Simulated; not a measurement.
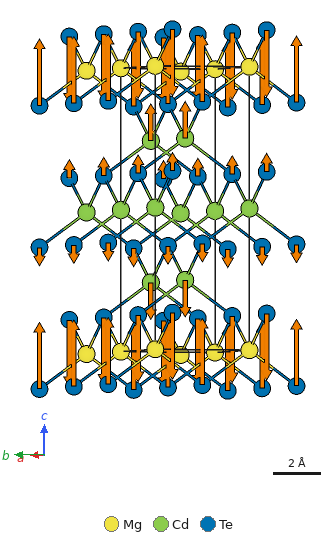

This is a relaxation of a crystal of MgCd$_{3}$Te$_{4}$ (a generated structure, set up in P-4m2) (coarse preliminary run). The starting structure is drawn; orange arrows show the displacements (the part carried along by the change of the cell is left out), magnified 50 times.

A ball-and-stick model of the cell of the calculation, repeated 2 × 1 × 1 with one cell outlined, seen from a free direction.

Method: DFT PBE, scalar-relativistic, plane waves, PAW. Set-up: plane-wave cutoff 420 eV; k-point mesh 4 × 4 × 2; occupations gaussian; smearing width 0.1 eV; no spin polarisation; cell and atoms relaxed; force threshold 0.04 eV/Å; at most 70 steps.

Question: Atoms of which element are displaced furthest, and by how much?

Answer: Tellurium: up to 0.058 Å, against 0.033 Å for cadmium.

Question: What happened in the run?

Answer: Over 3 accepted moves (4 points after the start) the energy falls by 265 meV per atom. Largest force component: 0.68 eV/Å at the start, 0.0052 eV/Å at the end. The pressure goes from 14.02 to 0.18 GPa. The SCF was repeated once at an unchanged geometry on a basis and grid sized afresh for the cell, which shifted the energy by 1.5 meV per atom at most. The largest moves relative to the cell, 0.058 Å, are those of Te atoms. Largest moves by element: Te 0.058 Å, Cd 0.033 Å. Mg stays in place. The drawn cell changes as follows: a = b 4.315 → 4.673 Å (+8.3 %), c 12.205 → 13.064 Å (+7.0 %); the volume changes by +25.5 %. Among the contacts that change: Cd–Te 2.642 → 2.865 Å, Mg–Te 2.642 → 2.818 Å. Among the angles between lasting bonds that change: Mg–Te–Mg 109.5° → 112.0°, Te–Mg–Te 109.5° → 112.0°. The space group stays P-4m2 (No. 115).

Run time: the PBE cell relaxation behind this (8 atoms in its input) took 80 s of wall time on one thread of Intel Xeon Platinum 8375C (Ice Lake), with a peak memory of 0.65 GiB. Launch command: `dft run input.yaml --threads 1 --pin off --max-ram 2560MiB --backend cpu --events-out ev --progress --plain --runs-dir out`. The host was shared with other jobs. The program was a development build.
